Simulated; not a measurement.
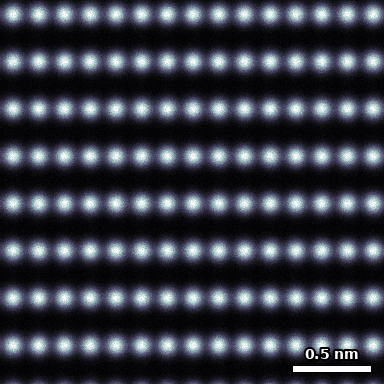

Dark-field STEM-like image of HfB (P6_3/mmc, No. 194). The image is simulated as a sum over atoms of Z^1.7, blurred by a 1.01 Å probe (no channelling). The probe carries 15 % of its weight in a tail 2.5 times as wide. Shot noise was added. Model: the geometry relaxed with DFT PBE, scalar-relativistic, plane waves, PAW; the starting structure was generated, so it need not be a known form of this composition.

```cif
data_structure
_symmetry_space_group_name_H-M 'P 1'
_symmetry_Int_Tables_number 1
_cell_length_a 3.3423
_cell_length_b 3.3423
_cell_length_c 6.1444
_cell_angle_alpha 90.000
_cell_angle_beta 90.000
_cell_angle_gamma 120.000
_cell_volume 59.44
loop_
_atom_site_label
_atom_site_type_symbol
_atom_site_fract_x
_atom_site_fract_y
_atom_site_fract_z
_atom_site_occupancy
Hf1 Hf 0.00000 0.00000 0.00000 1
Hf2 Hf 0.00000 0.00000 0.50000 1
B1 B 0.33333 0.66667 0.25000 1
B2 B 0.66667 0.33333 0.75000 1
```

Question: Along which zone axis is the crystal seen: [001], [310], [210] or [201]? (Directions equivalent by symmetry count as one.)

Answer: [210]. The projected cells are 3.34 × 3.34 Å, 120° for [001]; 1.09 × 6.14 Å, 90° for [310]; 1.67 × 3.07 Å, 90° for [210]; 2.26 × 3.11 Å, 111° for [201], and the image repeats as the [210] one does.

The PBE cell relaxation behind this (4 atoms in its input) took 2.1 min (wall time) on one thread (processor not recorded). The command was `dft run input.yaml --threads 1 --pin off --max-ram 2560MiB --backend cpu --events-out ev --progress --plain --runs-dir out`. The program was a development build.
